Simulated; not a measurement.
# Thickness series of a Zr/SiC/Zr junction, part 3 of 6

Aim: the conductance of Zr/SiC/Zr junctions as the barrier thickens. Both electrodes are Zr hcp(0001); the barrier is SiC wurtzite(0001) (whole bilayers). In the first transport cell, after relaxation, the nearest pair of electrode and barrier is Zr–C at 2.49 Å, at a slant, at the lower face and Zr–Si at 2.81 Å, at a slant, at the upper one. All share a net of side 3.09 Å, which strains the lower electrode by -4.3 % and the barrier by +0.0 %, against typed lattice constants near PBE's. The first steps treat the bulk electrodes alone.

PBE DFT, plane waves, PAW files (the session's first sound run).

So far. Step 3 (Relaxing the interfaces): The largest force component on a free atom ends at 0.023 eV/Å. At one or more of this run's solves the program warned of density in the dipole ramp over its bound, where dipole, forces and levels can be off.

## Step 4: Transmission over a wide range of energy

This step: PBE DFT, plane waves, PAW files; ballistic transmission by layer matching between semi-infinite leads.

System of this step: Zr/SiC/Zr. The cell holds 30 atoms: 22 Zr, 4 C and 4 Si. Its edges and angles: a = 3.090 Å, b = 3.090 Å, c = 80.328 Å, α = 90.0°, β = 90.0°, γ = 120.0°. Regions: left electrode, 11 atoms (11 Zr); barrier, 8 atoms (4 C and 4 Si); right electrode, 11 atoms (11 Zr). Vacuum lies along c.

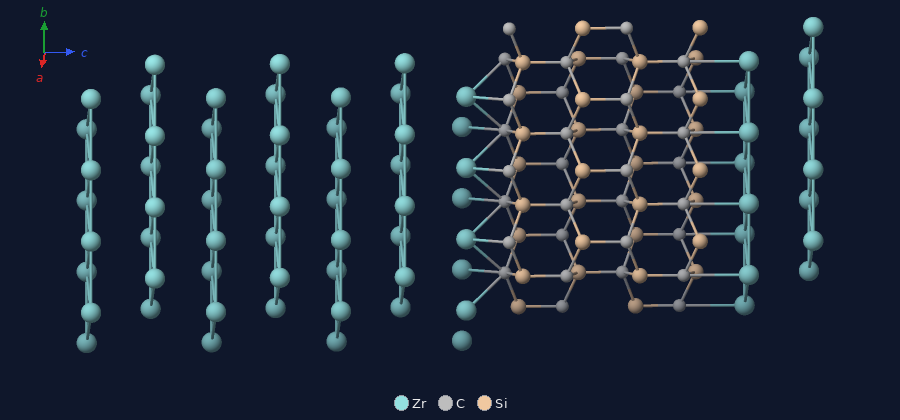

The cell of this step (zirconium light teal, carbon light grey, silicon light orange). Drawn is a stretch of 31 Å of the 66 Å that the atoms span along c, seen along the normal of the bc plane, with neighbouring cells across it. Bonds to atoms that aren't drawn are left out.

The relaxed core is set between ideal electrode layers (this cell holds 8 atomic planes between the electrodes; where that differs from the relaxed slab, whole periods were copied in or cut out without a new relaxation), which the solver continues as semi-infinite leads. A wide energy window on a coarse mesh (12×12) shows where the Fermi level lies against the barrier's bands; the projected density of states shows how far the metals' states reach in.

Input file input.yaml:

```yaml
crystal:
  lattice:
    - [3.09, 0.0, 0.0]
    - [-1.545, 2.6760184977, 0.0]
    - [0.0, 0.0, 80.3280884947]
  atoms:
    - { symbol: Zr, position: [0.33333333, 0.66666667, 0.0871426189] }
    - { symbol: Zr, position: [0.0, 0.0, 0.1208253461] }
    - { symbol: Zr, position: [0.33333333, 0.66666667, 0.1545080733] }
    - { symbol: Zr, position: [0.0, 0.0, 0.1881908005] }
    - { symbol: Zr, position: [0.33333333, 0.66666667, 0.2218735277] }
    - { symbol: Zr, position: [0.0, 0.0, 0.2555562549] }
    - { symbol: Zr, position: [0.33333333, 0.66666667, 0.2892389821] }
    - { symbol: Zr, position: [0.0, 0.0, 0.3229217093] }
    - { symbol: Zr, position: [0.33333333, 0.66666667, 0.3566044365] }
    - { symbol: Zr, position: [0.0, 0.0, 0.3902871637] }
    - { symbol: Zr, position: [0.33333333, 0.66666667, 0.424224028] }
    - { symbol: C, position: [0.66666667, 0.33333333, 0.4458135612] }
    - { symbol: Si, position: [0.0, 0.0, 0.4538656315] }
    - { symbol: C, position: [0.0, 0.0, 0.4775471171] }
    - { symbol: Si, position: [0.66666667, 0.33333333, 0.4853942681] }
    - { symbol: C, position: [0.66666667, 0.33333333, 0.5091034845] }
    - { symbol: Si, position: [0.0, 0.0, 0.517001531] }
    - { symbol: C, position: [0.0, 0.0, 0.540657586] }
    - { symbol: Si, position: [0.66666667, 0.33333333, 0.5487100526] }
    - { symbol: Zr, position: [0.0, 0.0, 0.5757830008] }
    - { symbol: Zr, position: [0.66666667, 0.33333333, 0.6097128363] }
    - { symbol: Zr, position: [0.0, 0.0, 0.6433955635] }
    - { symbol: Zr, position: [0.66666667, 0.33333333, 0.6770782907] }
    - { symbol: Zr, position: [0.0, 0.0, 0.7107610179] }
    - { symbol: Zr, position: [0.66666667, 0.33333333, 0.7444437451] }
    - { symbol: Zr, position: [0.0, 0.0, 0.7781264723] }
    - { symbol: Zr, position: [0.66666667, 0.33333333, 0.8118091995] }
    - { symbol: Zr, position: [0.0, 0.0, 0.8454919267] }
    - { symbol: Zr, position: [0.66666667, 0.33333333, 0.8791746539] }
    - { symbol: Zr, position: [0.0, 0.0, 0.9128573811] }
kpoints:
  mp_grid: { grid: [12, 12, 1] }
scf:
  occupations: { method: fermi_dirac, width: 0.1 }
  max_iter: 150
hamiltonian:
  xc: pbe
output:
  transmission:
    kmesh: [12, 12]
    e_range: [-2.5, 2.5]
    de: 0.1
    leads: [[4, 6], [24, 26]]
  dos: { projected: true, e_range: [-6, 5], de: 0.05 }
  write_potential: true
  write_density: true
  volumetric_format: npy
  elf: true
```

Launch:

```console
$ dft run input.yaml --threads 4 --pin off --max-ram 12288MiB --backend cpu --events-out ev --progress --plain --runs-dir out
```

Numbers of over 12 decimals in the logs are rounded to 6 here.

The log of the run:

```text
[...]
Crystal: 30 atoms, lattice volume = 664.225 Å³
Basis set: ecut = 420 eV, 12917 PW (Γ)
Bands: 178, of which v1, the nominal top of the filled ones, is band 148 counted from 1 (147 counted from 0)
Symmetry: 6 space group operations
[...]
k-points: 19 of 144 (time reversal used)
[...]
SCF iter   1: F=—  HF=-95591.529817 eV  |F-HF|=—  |Δ(HF+E_count)|=         —  Δρ=1.24e-2  dr2=7.11e2  ethr=1.77e-3  ⟨swp⟩=8.9  Hψ=16101  notcnv=0
[...]
SCF iter  11: F=-95590.920157 eV  HF=-95590.920157 eV  |F-HF|=2.37e-8  |Δ(HF+E_count)|=   4.18e-9  Δρ=8.58e-7  dr2=3.27e-8  ethr=3.38e-11  ⟨swp⟩=3.0  Hψ=5265  notcnv=0
SCF 1 converged in 11 iterations: F = -95590.920157 eV  dr2 = 3.27e-8
[...]
transmission: 156 of 1558 steps passed
transmission: 312 of 1558 steps passed
[...]
transmission: 1558 of 1558 steps passed
WARN: The output density's exchange-correlation potential varies sharply where the density is thin. Do not read a vacuum level from v_tot or v_xc, or from such a field of the output density. On a cell that repeats whose density bears no net charge and no dipole along the vacuum's axis use v_es (v_loc + v_h of the components); under efield.dipole_correction with no amplitude use v_es + v_field, which holds any externa [...]
SCF converged after 11 iterations
Free energy (F): -95590.920157 eV
[...]
Internal energy: -95590.009147 eV  (E = F + TS)
E sigma→0 (E₀):  -95590.464652 eV
Entropy (-TS):   -0.911011 eV (-30.367 meV/atom)
Fermi energy:    11.644597 eV
[...]
--- Band table (eV; the first three rows and the last of 19) ---
  k-point 0: bands = [... 144 lower, 12.0787, 12.0825, 12.1965, 12.2659, 12.2740, 12.6655, 12.6655, 12.7047, ... 26 higher]
  k-point 1: bands = [... 144 lower, 11.8949, 11.9009, 11.9916, 11.9932, 12.0509, 12.4491, 12.4545, 12.4635, ... 26 higher]
  k-point 2: bands = [... 144 lower, 11.6638, 11.7007, 11.7181, 11.7431, 11.7511, 11.9139, 11.9424, 11.9894, ... 26 higher]
  k-point 18: bands = [... 144 lower, 11.0753, 11.0762, 11.1433, 11.1620, 11.6639, 11.7575, 11.7603, 11.7611, ... 26 higher]
--- Transmission ---
  basis      : 73 plane waves across, 82 finite elements along
  points     : 19, standing for a mesh of 12 x 12
  energies   : 51 from -2.500000 to 2.500000 eV about the Fermi level, 0.100000 eV apart; the leads are filled to 0.000000 eV, and channels, transmission and decay are at 0.000000 eV
  crystal 0  : Zr2, at the sites [4, 6], period 5.4113 Å, over 27.06 Å; its Hamiltonian steps by up to 58.3 meV: too much for a lead, lay more layers or, if its atoms are ordered, name the step of that order
    offset         : up to 0.0000 Å between an atom of the period and one for which it stands
    channels       : 8.680556e-1 a spin
    conductance    : none, the energies end too early or step too widely for 300 K: set another output.transmission.e_range or a lower de, or, where they end at an eighth of basis.ecutwfc, a higher one
    slowest decay  : 0.0311 /Å at (0.4167, 0.1667)
[...]
channels       : 8.680556e-1 a spin
[...]
slowest decay  : 0.0337 /Å at (0.4167, 0.1667)
  junction   : crystal 0 to crystal 1, 19.87 to 56.44 Å
    transmission   : 6.312060e-3 a spin
[...]
```

It took 4.8 min on 4 threads of Arm Neoverse V1, shared host; peak memory 3.9 GiB; 16 min of CPU time.

This step gave:

```
free energy                                         : -95590.9202 eV
Fermi energy                                        : 11.64 eV
level to which the leads are filled                 : 0 eV from the Fermi level
transmission at the Fermi level (a spin, zone mean) : 0.006312
channels of the lower lead                          : 0.8681
channels of the upper lead                          : 0.8681
potential step in the lower lead                    : 58.3 meV
potential step in the upper lead                    : 7.5 meV
```

One spin. Table of transmission, zone mean by energy, zero at the Fermi level:

| energy (eV) | transmission, zone mean |
| --- | --- |
| -2.5000 | 0.0374 |
| -2.3000 | 0.0123 |
| -2.1000 | 0.0369 |
| -2.0000 | 0.0199 |
| -1.9000 | 0.0615 |
| -1.8000 | 0.0176 |
| -1.5000 | 0.00616 |
| -1.3000 | 0.0104 |
| -1.0000 | 0.00721 |
| -0.8000 | 0.00660 |
| -0.5000 | 0.00423 |
| -0.3000 | 0.00777 |
| 0.0000 | 0.00631 |
| 0.2000 | 0.00942 |
| 0.5000 | 0.00362 |
| 0.7000 | 0.00891 |
| 1.0000 | 0.0194 |
| 1.2000 | 0.00759 |
| 1.5000 | 0.0218 |
| 1.7000 | 0.0425 |
| 1.8000 | 0.0815 |
| 2.0000 | 0.0479 |
| 2.1000 | 0.108 |
| 2.2000 | 0.0737 |
| 2.3000 | 0.129 |
| 2.5000 | 0.0751 |

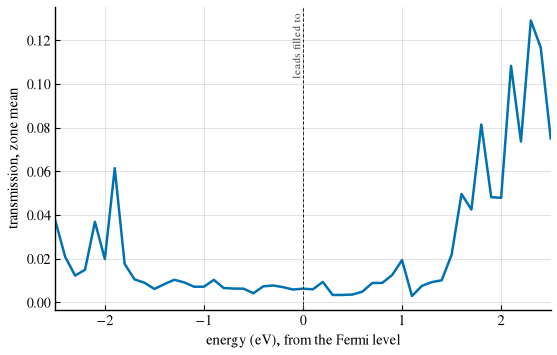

Transmission, zone mean against energy.

One spin. The open channels, zone mean by energy, zero at the Fermi level:

| energy (eV) | lower lead | upper lead |
| --- | --- | --- |
| -2.50 | 1 | 1.02 |
| -2.20 | 0.812 | 0.812 |
| -1.90 | 0.910 | 0.910 |
| -1.60 | 0.535 | 0.535 |
| -1.30 | 0.854 | 0.854 |
| -1.00 | 1.06 | 1.06 |
| -0.70 | 1.52 | 1.44 |
| -0.40 | 1.02 | 1.02 |
| -0.10 | 0.493 | 0.493 |
| 0.00 | 0.868 | 0.868 |
| 0.10 | 0.951 | 0.951 |
| 0.40 | 1.32 | 1.32 |
| 0.70 | 1.06 | 1.06 |
| 1.00 | 0.979 | 0.979 |
| 1.30 | 0.993 | 0.993 |
| 1.60 | 1.15 | 1.12 |
| 1.90 | 1.16 | 1.16 |
| 2.20 | 1.24 | 1.24 |
| 2.50 | 1.08 | 1.08 |

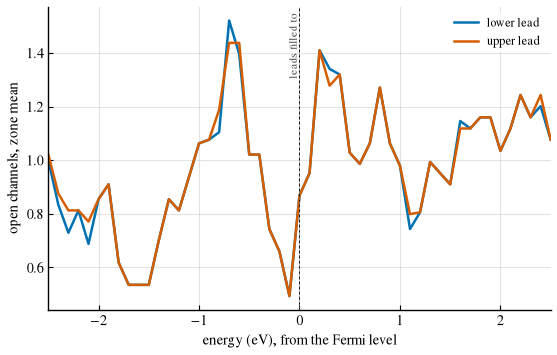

Open channels, zone mean, plotted against energy.

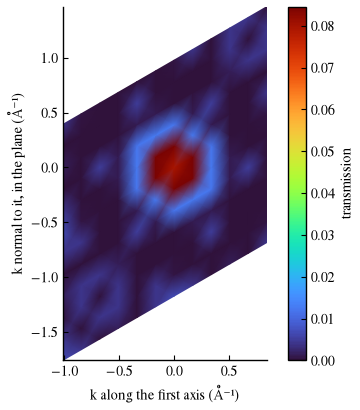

Transmission over k1 and k2. At 0.0000 eV from the Fermi level.

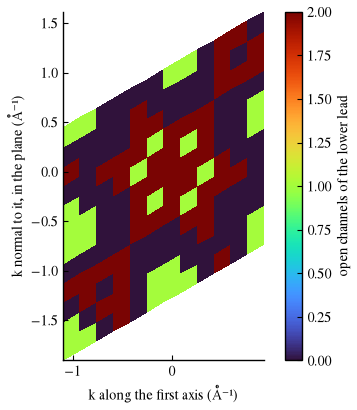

Open channels of the lower lead over k1 and k2. At 0.0000 eV from the Fermi level.

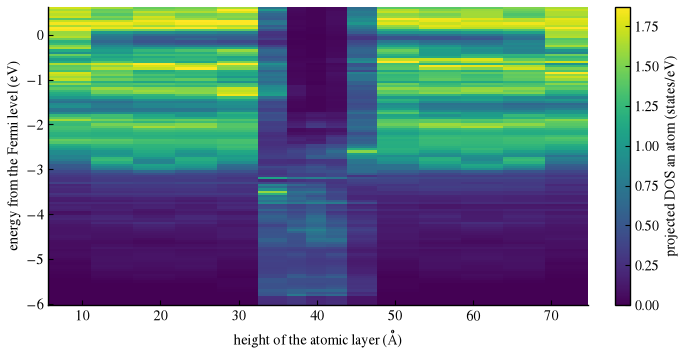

Projected DOS an atom over height of the atomic layer and energy from the Fermi level. Layers: Zr Zr Zr Zr Zr Zr Zr Zr Zr Zr Zr C Si C Si C Si C Si Zr Zr Zr Zr Zr Zr Zr Zr Zr Zr Zr; projections on atoms miss part of the total, and the computed bands can run out at the top of the range; a column is the mean of 2 neighbouring layers, the last of those left over.

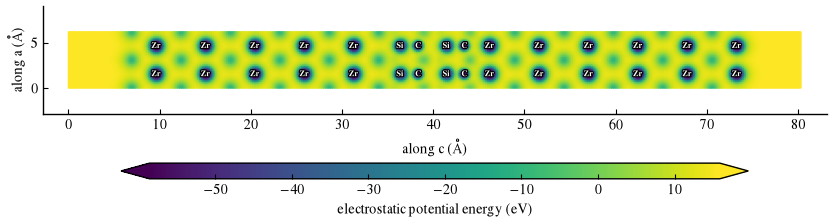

Electrostatic potential energy in the ca plane at fractional y = 0.000, with atoms of Zr and Si and C within 0.2 Å of it. With pseudopotentials it is smooth inside the atoms' cores, unlike the true potential. The map starts off the cell's origin, so that atoms lie inside it.

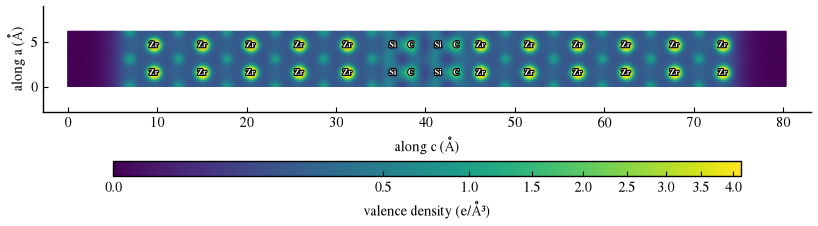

Valence density in the ca plane at fractional y = 0.000, with atoms of Zr and Si and C within 0.2 Å of it. It is the smooth field of the valence electrons, not physical close to the nuclei. The map starts off the cell's origin, so that atoms lie inside it. The colour scale is stretched toward low values.

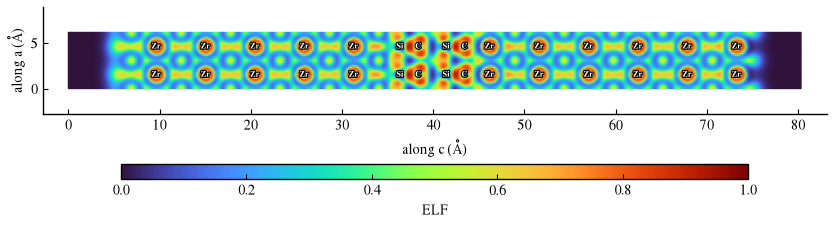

ELF in the ca plane at fractional y = 0.000, with atoms of Zr and Si and C within 0.2 Å of it. It is the smooth field of the valence electrons, not physical close to the nuclei. The map starts off the cell's origin, so that atoms lie inside it.

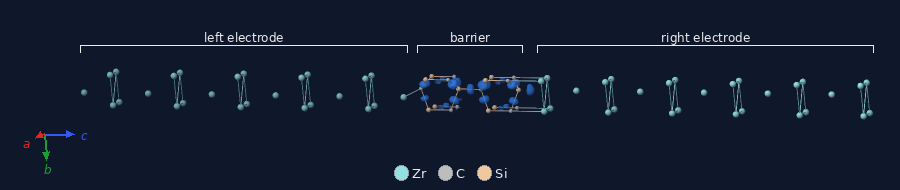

Surface of ELF = 0.85. Bonds to atoms that aren't drawn are left out.

At the Fermi level the transmission is 0.0063, as a zone mean for one spin on this coarse mesh. At the Fermi level the layers of this cell's barrier hold from 0.0040 to 0.049 states an eV and atom. In the worse lead the potential repeats within 58 meV, which the program flags as too much for a lead, so G carries that doubt.

(Continued in part 4 of 6.)

[Logs are printed without paths, hosts, clocks, repeated set-up lines and the standing remarks that a program may print on its own settings, such as how far it seeks lower states.]

[Hosts, paths, dates, database ids (printed as entryN), source tags and the programs' standing remarks are cut or masked in the printed files.]
